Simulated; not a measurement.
# Ti2O: what the fields show

Input

```
crystal:
  lattice:
    - [0.0, 2.6268031485, 2.6268031485]
    - [2.6268031485, 0.0, 2.6268031485]
    - [2.6268031485, 2.6268031485, 0.0]
  atoms:
    - { symbol: Ti, position: [0.25, 0.25, 0.25] }
    - { symbol: Ti, position: [0.75, 0.75, 0.75] }
    - { symbol: O, position: [0.5, 0.5, 0.5] }
basis:
  ecutwfc: 420
kpoints:
  mp_grid: { grid: [16, 16, 16] }
hamiltonian:
  xc: pbe
scf:
  occupations: { method: gaussian, width: 0.1 }
output:
  forces: true
  stress: true
  eigenvalues: true
  write_density: true
  write_potential: true
  elf: true
  volumetric_format: npy
relax:
  adjacent_minimum: "off"
  f_tol: 0.01
  max_steps: 80
  cell: { stress_tol: 0.05 }
```

Launched as:

```sh
dft run input.yaml --threads 1 --pin off --max-ram 2560MiB --backend cpu --events-out ev --progress --plain --runs-dir out
```

Below, planes, directions and counts refer to the conventional cell (a = 5.26 Å, b = 5.26 Å, c = 5.26 Å, α = 90.00°, β = 90.00°, γ = 90.00°).

The fields are those of the run's last geometry, not of the input's.

Space group Fm-3m; a structure generated by program, which may or may not match a known phase; computed without spin polarisation.

All numbers below come from DFT PBE, scalar-relativistic, plane waves, PAW.

In a PAW calculation such maps are meaningful between the atoms, not at the nuclei.

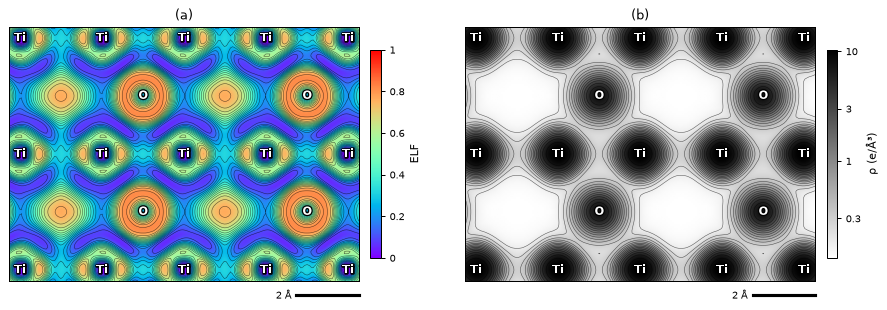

Figure 1. (a) electron localisation function; (b) valence electron density on the (110) plane of the conventional cell.

> Describe what can be read from this map.

The plane passes through Ti and O nuclei.
Ti–O (2.28 Å): ρ at the midpoint is about 0.3 e/Å³; the ELF peaks at about 0.80 in the valence shell of O, 0.6 Å from its nucleus, and is about 0.10 at the midpoint (no shared electron pair shows on this line).
Ti–Ti (2.63 Å): the density is about 0.29 e/Å³ at the midpoint; the ELF is about 0.30 at the midpoint.
Between the atoms the lowest density in this plane is 0.13 e/Å³.
The ELF has a maximum of about 0.75 in the space between the atoms, 2.3 Å from eight Ti atoms, on no atom or two-centre bond.
The features right at Ti lie inside the PAW spheres, where the map follows smoothed inner orbitals and isn't to be read closely.

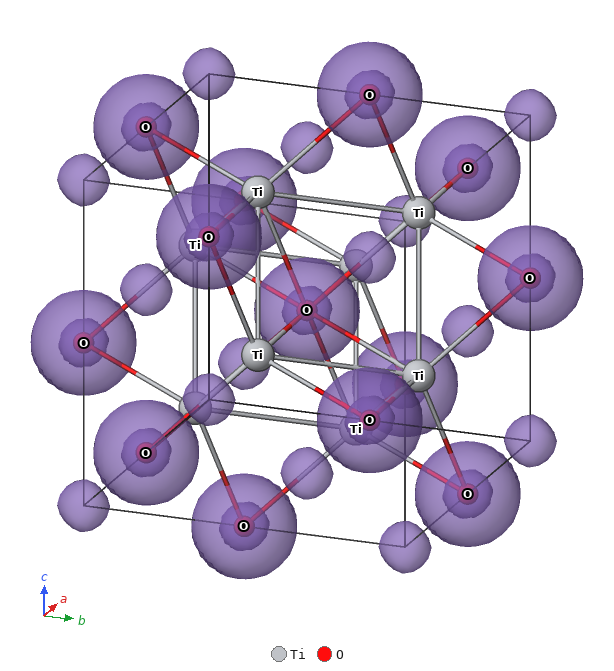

Figure 2. Isosurface of the ELF at 0.7 (purple), seen at an oblique angle. Core shells and regions of very low density are left out. Sticks mark near contacts.

> Identify the bonds, lone pairs and shells in this picture.

At this value the surface marks out four regions wrapped around O (the valence shell of each) and four pockets between the atoms, centred on no nucleus (multi-centre or interstitial), counted in one cell of 12 atoms. Any copies at cell faces, edges or corners count once.

> Does the calculation give a band gap?

It has no gap at the Fermi level in this calculation; for some compounds with open d or f shells that is a failure of the functional, or of the magnetic order tried, and not a property.

The PBE cell relaxation behind this (3 atoms in its input) needed 30 s (wall time) on one thread of AMD EPYC 7R43 (Zen 3), with a peak memory of 0.45 GiB. The host was shared, so the time is rough. The program was a development build.
